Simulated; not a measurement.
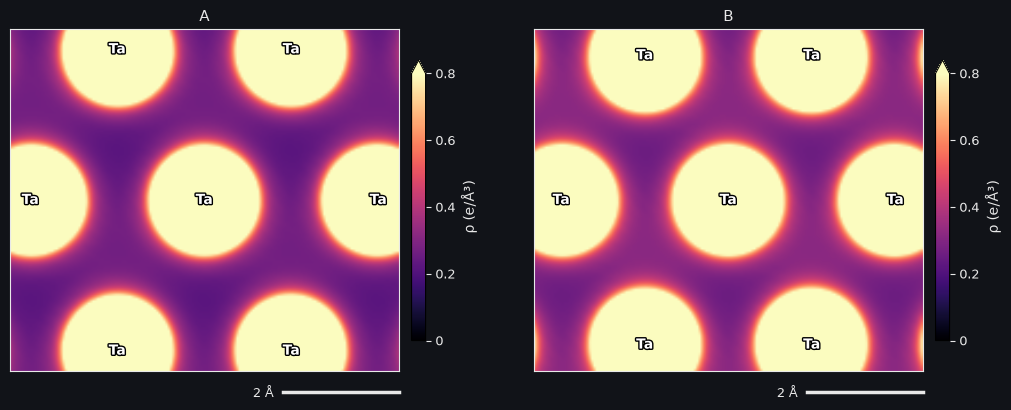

Ta. The valence charge density (pseudo) of two cells that differ in size, on the (001) plane of each (indices in the axes of the calculation cell), at one length scale and on one colour scale; one has 17.6 and the other 19.9 Å³ an atom.

Computed with an electronic-structure code, DFT, RPBE, plane waves (420 eV) with PAW, scalar-relativistic.

The larger cell:

```
Ta
1.0
     2.99908    0.00000    0.00000
    -1.49954    2.59728    0.00000
     0.00000    0.00000   10.21509
Ta
4
Direct
  0.00000 0.00000 0.00000
  0.00000 0.00000 0.50000
  0.33333 0.66667 0.25000
  0.66667 0.33333 0.75000
```

The smaller cell: a = 2.879 Å, b = 2.879 Å, c = 9.806 Å, α = 90.00°, β = 90.00°, γ = 120.00°.

> Which is the denser cell? Describe the effect of the change.

Panel B is the smaller cell, by 12 % in volume. From the larger cell to the smaller, the shortest Ta–Ta contact goes from 3.00 to 2.88 Å, and the density at its midpoint from 0.26 to 0.3 e/Å³; the pressure goes from −7 to 18 GPa.

Run times: of two timed runs behind this (RPBE equation of state; inputs of 4 atoms), the shorter took 3.7 s of wall time and the longer 4 s, on 2 threads (processor not recorded). The program was a development build.
